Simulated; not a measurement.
**Run report: Ga3N2, geometry relaxation (part 2 of 2)**

Continued. System: Ga3N2 (R-3m, 5 atoms in the cell). Method: DFT PBE, scalar-relativistic, plane waves, PAW, no spin polarisation; cutoff 420 eV, 6×6×6 k-mesh, Gaussian smearing of 0.1 eV. The structure was made by swapping elements on the sites of another compound; it need not be a known phase. It belongs to a series of runs on one base structure; here: anti-tetradymite type (R-3m, No. 166).

Geometry of the input (Å; fractional positions):
```
1.6161  0.9330  7.4914
-1.6161  0.9330  7.4914
0.0000  -1.8661  7.4914
Ga 0.0000  0.0000  0.0000
Ga 0.2095  0.2095  0.2095
Ga 0.7905  0.7905  0.7905
N  0.4000  0.4000  0.4000
N  0.6000  0.6000  0.6000
```

## Output, continued
```
SCF iter   1: F=—  HF=-12116.570594 eV  |F-HF|=—  |Δ(HF+E_count)|=         —  Δρ=3.09e-4  dr2=9.34e-5  ethr=1.85e-7  ⟨swp⟩=2.2  Hψ=4371  notcnv=0
preconditioner: auto → Kerker (q_TF=auto, 2.652 Å⁻¹)  [metal: Δε(μ)=0.044 eV  Ē_g=16.175 eV  σ=0.100 eV  W_gap=0.24  n_scr=22 (ndim 8)  ℏωp=34.1 eV  f_vac=0.000  D(μ)=1.30/eV (n_scr^D=4)]
SCF iter   2: F=—  HF=-12116.570598 eV  |F-HF|=—  |Δ(HF+E_count)|=   3.88e-6  Δρ=1.60e-4  dr2=4.77e-5  ethr=1.85e-7  ⟨swp⟩=1.0  Hψ=961  notcnv=0
SCF iter   3: F=—  HF=-12116.570591 eV  |F-HF|=—  |Δ(HF+E_count)|=   7.32e-6  Δρ=6.51e-5  dr2=1.04e-5  ethr=9.74e-8  ⟨swp⟩=1.2  Hψ=966  notcnv=0
SCF iter   4: F=—  HF=-12116.570589 eV  |F-HF|=—  |Δ(HF+E_count)|=   2.04e-6  Δρ=2.79e-5  dr2=1.06e-6  ethr=2.12e-8  ⟨swp⟩=3.0  Hψ=1710  notcnv=0
SCF iter   5: F=-12116.570588 eV  HF=-12116.570589 eV  |F-HF|=2.59e-7  |Δ(HF+E_count)|=   2.29e-7  Δρ=1.67e-5  dr2=1.80e-7  ethr=1.02e-9  ⟨swp⟩=5.1  Hψ=4170  notcnv=0
SCF 7 converged in 5 iterations: F = -12116.570588 eV  dr2 = 1.80e-7
relax step   7: F+E_penalty+E_count = -12116.57058836 eV  Δ(F+E_penalty+E_count) = -4.215e-4 eV  max|allowed force component| = 4.002e-3 eV/Å  Δτ_max = 0.0013 Å  P = -0.008 GPa  Ω = 58.052 Å³  energy of the carried Pulay correction = +2.772e-4 eV  (5 SCF iters, dr2 threshold 5.00e-7 eV, accepted)
iter 1 solved again at ethr=1.61e-8 eV; its pass at ethr=3.10e-3 eV (dr2=7.91e-6 eV) is discarded
SCF iter   1: F=—  HF=-12116.570288 eV  |F-HF|=—  |Δ(HF+E_count)|=         —  Δρ=2.18e-5  dr2=2.16e-7  ethr=1.61e-8  ⟨swp⟩=3.0  Hψ=6350  notcnv=0
preconditioner: auto → Kerker (q_TF=auto, 2.652 Å⁻¹)  [metal: Δε(μ)=0.041 eV  Ē_g=16.175 eV  σ=0.100 eV  W_gap=0.23  n_scr=22 (ndim 8)  ℏωp=34.1 eV  f_vac=0.000  D(μ)=1.30/eV (n_scr^D=4)]
SCF iter   2: F=—  HF=-12116.570301 eV  |F-HF|=—  |Δ(HF+E_count)|=   1.38e-5  Δρ=1.01e-5  dr2=9.91e-8  ethr=4.42e-10  ⟨swp⟩=2.0  Hψ=1590  notcnv=0
SCF iter   3: F=—  HF=-12116.570301 eV  |F-HF|=—  |Δ(HF+E_count)|=   8.50e-9  Δρ=6.51e-6  dr2=5.37e-8  ethr=2.02e-10  ⟨swp⟩=1.0  Hψ=960  notcnv=0
SCF iter   4: F=—  HF=-12116.570301 eV  |F-HF|=—  |Δ(HF+E_count)|=   1.46e-9  Δρ=1.86e-6  dr2=7.51e-9  ethr=1.10e-10  ⟨swp⟩=2.1  Hψ=1111  notcnv=0
SCF iter   5: F=-12116.570301 eV  HF=-12116.570301 eV  |F-HF|=4.07e-10  |Δ(HF+E_count)|=  7.33e-10  Δρ=1.01e-6  dr2=8.01e-10  ethr=6.53e-12  ⟨swp⟩=4.0  Hψ=3073  notcnv=0
SCF 8 converged in 5 iterations: F = -12116.570301 eV  dr2 = 8.01e-10
relax step   8: F+E_penalty+E_count = -12116.57030145 eV  Δ(F+E_penalty+E_count) = +2.869e-4 eV  max|allowed force component| = 3.936e-3 eV/Å  Δτ_max = 0.0000 Å  P = -0.011 GPa  Ω = 58.052 Å³  stress off target by 8.46e-2 GPa  SCF on the basis re-selected at this cell (its energy is not comparable with the rows above)  (5 SCF iters)
```

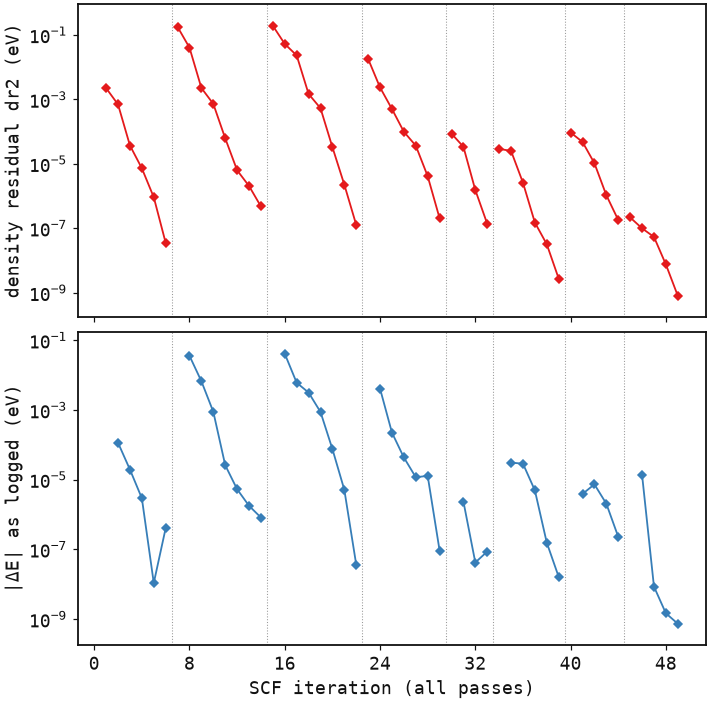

Fig. 1: Convergence of the self-consistent field: density residual dr2 and size of the energy change against the SCF iteration. The dotted lines part the SCF passes of the relaxation: geometry steps, rejected trials and re-solves on a re-selected basis. The 8 passes take 4 to 8 iterations each, 49 in all.

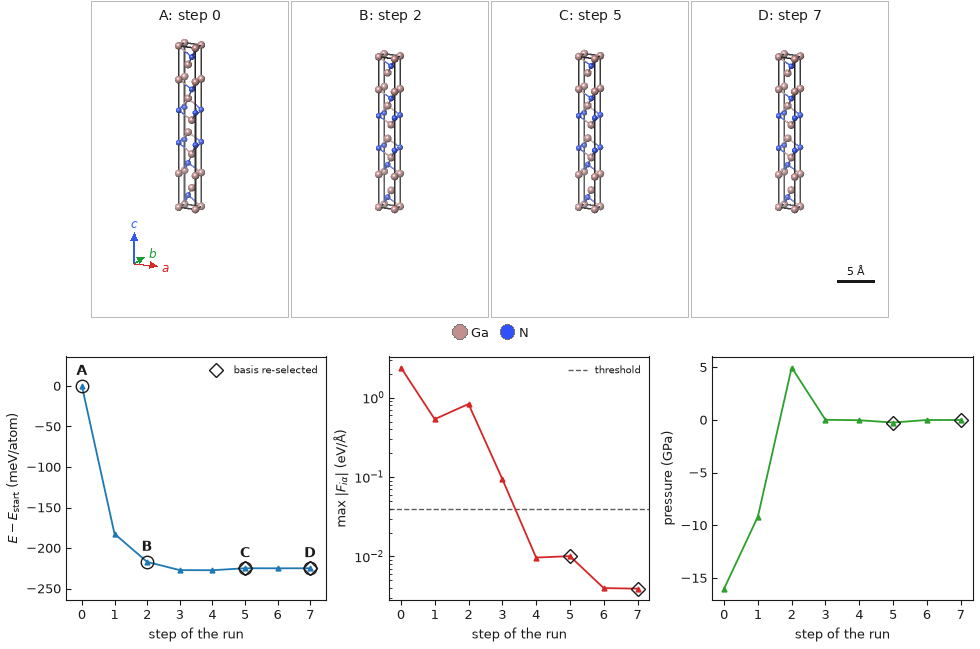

Fig. 2: Frames of the relaxation (ball-and-stick view of the cell 3 times as large as that of the calculation, set on its symmetry axes, seen slightly off an axis) above the curves, on which the letters mark them (the first geometry is step 0 here and step 1 in the log).

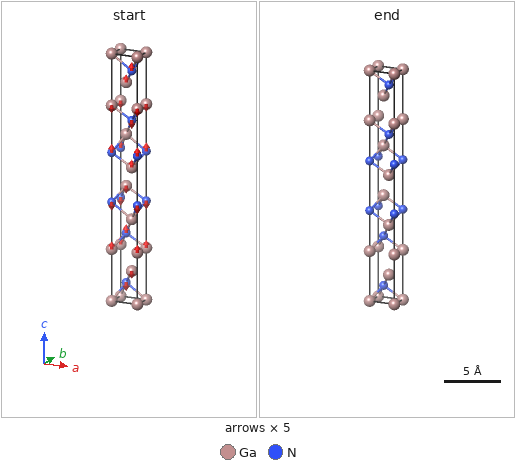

Fig. 3: Before (left) and after (right) the relaxation, at one scale (ball-and-stick view of the cell 3 times as large as that of the calculation, set on its symmetry axes, seen slightly off an axis). The red arrows give the displacements (without the part carried along by the change of the cell), magnified 5 times. Over 5 geometry steps the energy falls by 225 meV per atom. The largest force component goes from 2.4 to 0.0039 eV/Å. Pressure: −16.01 GPa at the start and −0.01 GPa at the end. The largest moves relative to the cell, 0.16 Å, are those of N4 and N5. By element the largest moves are N 0.16 Å, Ga 0.14 Å. Cell: a = b 3.232 → 3.099 Å (−4.1 %), c 22.474 → 20.935 Å (−6.8 %). Volume −14.3 %. Distances before and after: Ga1–N4 2.393 → 2.175 Å, Ga2–N5 2.266 → 2.163 Å. Among the angles that change: N4–Ga1–N4 85.0° → 90.9°, Ga1–N4–Ga1 85.0° → 90.9°, N4–Ga1–N5 95.0° → 89.1°. The space group stays R-3m (No. 166). The energy change given includes the shifts at the re-selections in mid-walk, which come without any move. A last SCF at the same geometry on a re-selected plane-wave basis shifts the energy by +0.1 meV per atom. (Atoms are counted from 1 in the order of the input.)

```
basis re-selected at this cell: Δ(F+E_penalty+E_count) = +2.869e-4 eV, ΔP = -0.003 GPa vs the last step (what re-selecting the basis moved, of the pressure what is left beyond the Pulay correction that the steps carried, after the strain that the cell walked since its last selection, with what the two solves' SCF thresholds leave and, on support functions, any second-order correction that the steps lacked; it is no measure of the basis error at this ecutwfc). This SCF's stress stands 8.46e-2 GPa from its target on what of the cell is left free (relax.cell.stress_tol is 4.00e-1 GPa) and its largest allowed force component is 3.94e-3 eV/Å (relax.f_tol is 4.00e-2 eV/Å): within both
SCF converged after 5 iterations
Free energy (F): -12116.570301 eV
Harris-Foulkes:  -12116.570301 eV  (|F-HF|=4.07e-10)
Internal energy: -12116.563792 eV  (E = F + TS)
E sigma→0 (E₀):  -12116.567047 eV
Entropy (-TS):   -0.006509 eV (-1.302 meV/atom)
Fermi energy:    12.607780 eV
--- Per-component energies (eV) ---
  E_band       = 29.415517
  E_kinetic    = 605.597741
  E_local      = -5223.981768  (includes V_loc(G=0)·N_el)
  E_nonlocal   = 1373.439161
  E_hartree    = 2442.832555
  E_xc         = -326.190192
  E_vxc        = -325.578027  (∫ρ·V_xc dr)
  E_paw        = -6228.796596  (= ΣΔE_a)
  E_vpaw       = -1285.726251  (= ΣTr[D̂ρ^β])
  E_aug_tail   = -0.000164  (compensation charges beyond the density's cutoff)
  E_ewald      = -4759.464529
  E_smearing   = -0.006509  (= −TS)
  E_closure    = -0.000000  (closes the sum)
  Σ components = -12116.570301   (vs F -12116.570301, Δ=0.00e0)
--- Forces (eV/Å), atoms counted from 1 ---
  atom   1  Ga     0.00000000     0.00000000    -0.00000000
  atom   2  Ga     0.00000000    -0.00000000    -0.00393637
  atom   3  Ga     0.00000000     0.00000000     0.00393637
  atom   4  N     -0.00000000     0.00000000     0.00350616
  atom   5  N      0.00000000    -0.00000000    -0.00350616
  max |Σ_I F_I| component: 3.47e-18 eV/Å
--- Stress (GPa, compression-positive) ---
       -0.059065      -0.000000      -0.000000
       -0.000000      -0.059065       0.000000
       -0.000000       0.000000       0.084607
  P = ⅓ Tr σ = -0.0112 GPa (-0.112 kbar)
--- Band table (eV; the first three rows and the last of 32) ---
  k-point 0: bands = ["-4.9301", "-3.4966", "-2.8748", "-2.8586", "-2.8586", "-2.7342", "-2.7342", "-2.6008", "-2.6008", "-2.5750", "-2.5750", "-2.5688", "-2.4740", "-2.4067", "-2.4067", "-2.3413", "-2.3413", "2.2270", "7.5217", "7.5465", "10.6055", "10.6055", "10.7300", "10.7300", "14.2878", "14.4948", "17.7501", "20.0850", "20.2984", "20.2984"]
  k-point 1: bands = ["-4.5688", "-3.6894", "-2.8470", "-2.8170", "-2.7935", "-2.7434", "-2.6783", "-2.6322", "-2.5860", "-2.5747", "-2.5265", "-2.4792", "-2.4569", "-2.4091", "-2.3305", "-2.3095", "-2.0995", "2.7869", "6.9478", "7.7935", "9.1766", "9.7178", "9.9619", "10.6518", "14.7939", "15.7038", "17.2915", "17.4820", "18.9558", "19.4397"]
  k-point 2: bands = ["-4.0057", "-3.6826", "-2.8717", "-2.8212", "-2.7802", "-2.6812", "-2.6770", "-2.6319", "-2.5546", "-2.5230", "-2.4511", "-2.4351", "-2.4331", "-2.3812", "-2.3312", "-2.0709", "-1.0788", "4.3003", "5.0483", "6.1680", "9.0700", "9.1419", "9.6676", "10.1832", "12.1960", "14.9193", "15.7486", "17.7260", "18.6251", "19.0922"]
  k-point 31: bands = ["-4.8354", "-3.6643", "-2.8792", "-2.8510", "-2.8510", "-2.7407", "-2.7407", "-2.6223", "-2.6223", "-2.6150", "-2.5499", "-2.5499", "-2.4638", "-2.4223", "-2.4223", "-2.3303", "-2.3303", "3.3398", "4.5940", "10.6073", "10.6073", "10.7304", "10.7304", "10.7627", "11.9399", "15.2341", "18.0188", "19.5934", "19.5934", "21.8172"]
--- Relaxed structure (6 steps of the walk, 6 accepted, 2 SCFs on fresh bases) ---
  F+E_penalty+E_count = -12116.57030145 eV   max|allowed force component| = 3.936e-3 eV/Å   (the final SCF, on the basis selected at the relaxed cell)
  cell:  # Å, volume = 58.0520 Å³
    - [1.5496661188732528, 0.8947001509010398, 6.978306230409635]
    - [-1.5496661188732528, 0.8947001509010398, 6.978306230409635]
    - [-8.493710771020475e-34, -1.789400301755505, 6.978306230415606]
  atoms:
    - { symbol: Ga, position: [-2.470002044027116e-19, -2.4700020440270977e-19, -2.470002044120347e-19] }
    - { symbol: Ga, position: [0.21622661156234302, 0.21622661156234302, 0.216226611562343] }
    - { symbol: Ga, position: [0.783773388437657, 0.783773388437657, 0.7837733884376569] }
    - { symbol: N, position: [0.3923930035993258, 0.3923930035993258, 0.39239300359932583] }
    - { symbol: N, position: [0.6076069964006743, 0.6076069964006743, 0.6076069964006744] }
```

## Trajectory as extended XYZ (Å, eV, eV/Å), 8 frames, from step=1 to step=8
```
5
Lattice="1.6161 0.9330 7.4914 -1.6161 0.9330 7.4914 0.0000 -1.8661 7.4914" Properties=species:S:1:pos:R:3:forces:R:3 step=1 energy=-12115.44541 pressure_GPa=-16.01
Ga    0.0000    0.0000    0.0000    0.0000   0.0000   0.0000
Ga    0.0000    0.0000    4.7083    0.0000   0.0000   2.3911
Ga    0.0000    0.0000   17.7658    0.0000   0.0000  -2.3911
N     0.0000    0.0000    8.9897    0.0000   0.0000  -0.3925
N     0.0000    0.0000   13.4845    0.0000   0.0000   0.3925
5
Lattice="1.5959 0.9214 7.1264 -1.5959 0.9214 7.1264 0.0000 -1.8428 7.1264" Properties=species:S:1:pos:R:3:forces:R:3 step=2 energy=-12116.35769 pressure_GPa=-9.18
Ga    0.0000    0.0000    0.0000    0.0000   0.0000   0.0000
Ga    0.0000    0.0000    4.5984    0.0000   0.0000   0.5278
Ga    0.0000    0.0000   16.7807    0.0000   0.0000  -0.5278
N     0.0000    0.0000    8.4739    0.0000   0.0000  -0.5353
N     0.0000    0.0000   12.9052    0.0000   0.0000   0.5353
5
Lattice="1.5340 0.8857 6.9838 -1.5340 0.8857 6.9838 0.0000 -1.7714 6.9838" Properties=species:S:1:pos:R:3:forces:R:3 step=3 energy=-12116.53101 pressure_GPa=4.97
Ga    0.0000    0.0000    0.0000    0.0000   0.0000   0.0000
Ga    0.0000    0.0000    4.5731    0.0000   0.0000  -0.8318
Ga    0.0000    0.0000   16.3784    0.0000   0.0000   0.8318
N     0.0000    0.0000    8.2212    0.0000   0.0000  -0.2082
N     0.0000    0.0000   12.7303    0.0000   0.0000   0.2082
5
Lattice="1.5507 0.8953 6.9808 -1.5507 0.8953 6.9808 0.0000 -1.7906 6.9808" Properties=species:S:1:pos:R:3:forces:R:3 step=4 energy=-12116.58179 pressure_GPa=0.01
Ga    0.0000    0.0000    0.0000    0.0000   0.0000   0.0000
Ga    0.0000    0.0000    4.5280    0.0000   0.0000  -0.0213
Ga    0.0000    0.0000   16.4144    0.0000   0.0000   0.0213
N     0.0000    0.0000    8.2263    0.0000   0.0000  -0.0945
N     0.0000    0.0000   12.7162    0.0000   0.0000   0.0945
5
Lattice="1.5497 0.8947 6.9913 -1.5497 0.8947 6.9913 0.0000 -1.7895 6.9913" Properties=species:S:1:pos:R:3:forces:R:3 step=5 energy=-12116.58252 pressure_GPa=-0.03
Ga    0.0000    0.0000    0.0000    0.0000   0.0000   0.0000
Ga    0.0000    0.0000    4.5363    0.0000   0.0000   0.0016
Ga    0.0000    0.0000   16.4375    0.0000   0.0000  -0.0016
N     0.0000    0.0000    8.2291    0.0000   0.0000   0.0097
N     0.0000    0.0000   12.7448    0.0000   0.0000  -0.0097
5
Lattice="1.5497 0.8947 6.9913 -1.5497 0.8947 6.9913 0.0000 -1.7895 6.9913" Properties=species:S:1:pos:R:3:forces:R:3 step=6 energy=-12116.57017 pressure_GPa=-0.25
Ga    0.0000    0.0000    0.0000    0.0000   0.0000   0.0000
Ga    0.0000    0.0000    4.5363    0.0000   0.0000   0.0005
Ga    0.0000    0.0000   16.4375    0.0000   0.0000  -0.0005
N     0.0000    0.0000    8.2291    0.0000   0.0000   0.0101
N     0.0000    0.0000   12.7448    0.0000   0.0000  -0.0101
5
Lattice="1.5497 0.8947 6.9783 -1.5497 0.8947 6.9783 0.0000 -1.7894 6.9783" Properties=species:S:1:pos:R:3:forces:R:3 step=7 energy=-12116.57059 pressure_GPa=-0.01
Ga    0.0000    0.0000    0.0000    0.0000   0.0000   0.0000
Ga    0.0000    0.0000    4.5267    0.0000   0.0000  -0.0040
Ga    0.0000    0.0000   16.4082    0.0000   0.0000   0.0040
N     0.0000    0.0000    8.2147    0.0000   0.0000   0.0036
N     0.0000    0.0000   12.7202    0.0000   0.0000  -0.0036
5
Lattice="1.5497 0.8947 6.9783 -1.5497 0.8947 6.9783 0.0000 -1.7894 6.9783" Properties=species:S:1:pos:R:3:forces:R:3 step=8 energy=-12116.57030 pressure_GPa=-0.01
Ga    0.0000    0.0000    0.0000    0.0000   0.0000   0.0000
Ga    0.0000    0.0000    4.5267    0.0000   0.0000  -0.0039
Ga    0.0000    0.0000   16.4082    0.0000   0.0000   0.0039
N     0.0000    0.0000    8.2147    0.0000   0.0000   0.0035
N     0.0000    0.0000   12.7202    0.0000   0.0000  -0.0035
```

## Results in brief

- outcome: converged
- space group (tolerance 0.01 Å): R-3m (166)
- electrons treated: 49
- free energy: −12116.5703 eV
- Fermi energy: 12.608 eV
- gap on the k-point mesh: none (metallic)
- pressure: −0.01 GPa
- final volume: 58.05 Å³
- largest force (length of the vector) at the end: 0.004 eV/Å
- final cell: a = 7.204 Å, b = 7.204 Å, c = 7.204 Å, α = 24.84°, β = 24.84°, γ = 24.84°
- wall time: 15 s
- peak memory: 0.4 GiB

## Notes

The cell holds an odd number of electrons but the run has no spin polarisation.

Hardware: one thread of Intel Xeon 6975P-C (Granite Rapids). The host was shared with other jobs. The program was a development build.
